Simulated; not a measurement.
**Mending a single-point calculation on GaP**

System: GaP (P6₃/mmc, 4 atoms in the cell).
Method of the first run: DFT, PBE, plane waves, PAW.

The structure was built on a prototype by a generator. The geometry comes from this level: r2SCAN. Text and figures count atoms from 1; the logs count them from 0 in places.

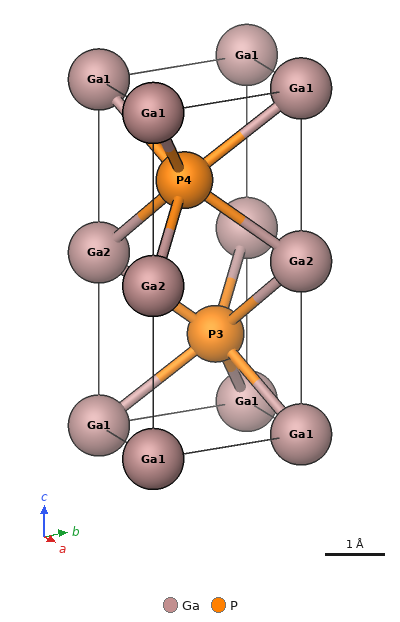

Figure 1. The input geometry (ball-and-stick view of the cell of the calculation, seen slightly off an axis; atoms are numbered from 1 in the order of the input). An atom can appear more than once, as a periodic image.

### Input file, the first run
```yaml
crystal:
  lattice:
    - [3.5965004571, 0.0, 0.0]
    - [-1.7982502286, 3.1146607606, 0.0]
    - [0.0, 0.0, 6.0305309388]
  atoms:
    - { symbol: Ga, position: [0.0, 0.0, 0.0] }
    - { symbol: Ga, position: [0.0, 0.0, 0.5] }
    - { symbol: P, position: [0.3333333333, 0.6666666667, 0.25] }
    - { symbol: P, position: [0.6666666667, 0.3333333333, 0.75] }
kpoints:
  mp_grid: { grid: [6, 6, 4] }
hamiltonian:
  xc: pbe
scf:
  occupations: { method: fermi_dirac, width: 0.02 }
  n_extra_bands: 0
output:
  forces: true
  stress: true
  eigenvalues: true
```

Command:
```bash
dft run input.yaml --threads 4 --pin off --max-ram 3686MiB --backend cpu --events-out ev --progress --plain --runs-dir out
```

Hardware: 4 threads of Arm Neoverse N1, 60 GiB of memory available, shared host.

### Output (the first run)
```
Error: inconsistent input (scf.n_extra_bands, scf.occupations.method): n_bands = 18 leaves no empty band above the 18 bands per channel that the deck's 36 electrons occupy, and the occupations search for the Fermi level (a smearing at a finite width, or tetrahedra): a level found among occupied bands alone can fill a metal as an insulator; raise scf.n_extra_bands until at least 19 bands are solved (omitted, it auto-derives to 22) (see scf.n_extra_bands in the input reference)
```

**Diagnose this run and give a change of the input that cures it.**

Settings noted for this run: scf.n_extra_bands = 0. The program refused the input: “inconsistent input (scf.n_extra_bands, scf.occupations.method): n_bands = 18 leaves no empty band above the 18 bands per channel that the deck's 36 electrons occupy, and the occupations search for the Fermi level (a smearing at a finite width, or tetrahedra): a level found among occupied bands alone can fill a metal as an insulator …”

A run of the same system that converges differs from this input as follows (lines with − go, lines with + come):
```diff
-  n_extra_bands: 0
+  n_extra_bands: 5
```

### Output, shortened to warnings, some set-up lines, iterations and results (the second run)
```
Basis set: ecut = 420 eV, 1293 PW (Γ), exchange–correlation on 50×50×90 points (8 copies of the dense FFT grid, shifted against one another)
Symmetry: 24 space group operations
k-points: 21 of 144
Initial density: superposition of atomic densities (neutral atoms: chi_scale 0, normalization atom), corrected by the library's trained network
[...]
SCF iter   1: F=—  HF=-9077.308621 eV  |F-HF|=—  |Δ(HF+E_count)|=         —  Δρ=4.44e-3  dr2=1.93e-2  ethr=1.77e-3  ⟨swp⟩=7.0  Hψ=2498  notcnv=0
SCF iter   2: F=—  HF=-9077.303243 eV  |F-HF|=—  |Δ(HF+E_count)|=   5.38e-3  Δρ=2.53e-3  dr2=4.57e-3  ethr=5.36e-5  ⟨swp⟩=2.9  Hψ=1065  notcnv=0  defer=13
SCF iter   3: F=—  HF=-9077.302865 eV  |F-HF|=—  |Δ(HF+E_count)|=   3.78e-4  Δρ=1.17e-3  dr2=6.09e-4  ethr=1.27e-5  ⟨swp⟩=2.0  Hψ=940  notcnv=0  defer=13
SCF iter   4: F=—  HF=-9077.302193 eV  |F-HF|=—  |Δ(HF+E_count)|=   6.72e-4  Δρ=4.13e-4  dr2=4.82e-5  ethr=1.69e-6  ⟨swp⟩=2.0  Hψ=887  notcnv=0  defer=13
SCF iter   5: F=—  HF=-9077.302186 eV  |F-HF|=—  |Δ(HF+E_count)|=   6.51e-6  Δρ=1.40e-4  dr2=1.09e-5  ethr=1.34e-7  ⟨swp⟩=2.0  Hψ=829  notcnv=0  defer=13
SCF iter   6: F=—  HF=-9077.302183 eV  |F-HF|=—  |Δ(HF+E_count)|=   2.96e-6  Δρ=5.63e-5  dr2=1.62e-6  ethr=3.02e-8  ⟨swp⟩=2.6  Hψ=833  notcnv=0  defer=13
SCF iter   7: F=—  HF=-9077.302183 eV  |F-HF|=—  |Δ(HF+E_count)|=   2.44e-7  Δρ=1.85e-5  dr2=1.31e-7  ethr=4.50e-9  ⟨swp⟩=2.0  Hψ=835  notcnv=0  defer=13
SCF iter   8: F=-9077.302183 eV  HF=-9077.302183 eV  |F-HF|=1.12e-9  |Δ(HF+E_count)|=   7.78e-8  Δρ=1.16e-6  dr2=1.08e-9  ethr=2.78e-10  ⟨swp⟩=7.1  Hψ=2252  notcnv=0
SCF 1 converged in 8 iterations: F = -9077.302183 eV  dr2 = 1.08e-9
SCF converged after 8 iterations
Free energy (F): -9077.302183 eV
Harris-Foulkes:  -9077.302183 eV  (|F-HF|=1.12e-9)
Internal energy: -9077.297339 eV  (E = F + TS)
E sigma→0 (E₀):  -9077.299761 eV
Entropy (-TS):   -0.004844 eV (-1.211 meV/atom)
Fermi energy:    9.690373 eV
--- Per-component energies (eV) ---
  E_band       = -34.009903
  E_kinetic    = 371.602251
  E_local      = -3996.968274  (includes V_loc(G=0)·N_el)
  E_nonlocal   = 918.353251
  E_hartree    = 1875.071664
  E_xc         = -261.092334
  E_vxc        = -237.600061  (∫ρ·V_xc dr)
  E_paw        = -5117.507985  (= ΣΔE_a)
  E_vpaw       = -839.542608  (= ΣTr[D̂ρ^β])
  E_aug_tail   = -0.000236  (compensation charges beyond the density's cutoff)
  E_ewald      = -2866.755675
  E_smearing   = -0.004844  (= −TS)
  E_closure    = -0.000000  (closes the sum)
  Σ components = -9077.302183   (vs F -9077.302183, Δ=0.00e0)
--- Forces (eV/Å), atoms counted from 1 ---
  atom   1  Ga    -0.00000000    -0.00000000    -0.00000000
  atom   2  Ga    -0.00000000    -0.00000000     0.00000000
  atom   3  P      0.00000000     0.00000000     0.00000000
  atom   4  P     -0.00000000    -0.00000000     0.00000000
  max |Σ_I F_I| component: 5.55e-17 eV/Å
--- Stress (GPa, compression-positive) ---
        1.342732       0.000000      -0.000000
        0.000000       1.342732       0.000000
       -0.000000       0.000000       5.091615
  P = ⅓ Tr σ = 2.5924 GPa (25.924 kbar)
```

### The two runs side by side

```csv
quantity,the first run,the second run
outcome,refused,converged
free energy per atom (eV),–,−2269.3255
gap on the mesh (eV),–,0.00
pressure (GPa),–,2.59
volume per atom (Å³),–,16.89
largest force (eV/Å),–,0.000
SCF iterations,–,8
irreducible k-points,–,21
plane waves at Γ,–,1293
```
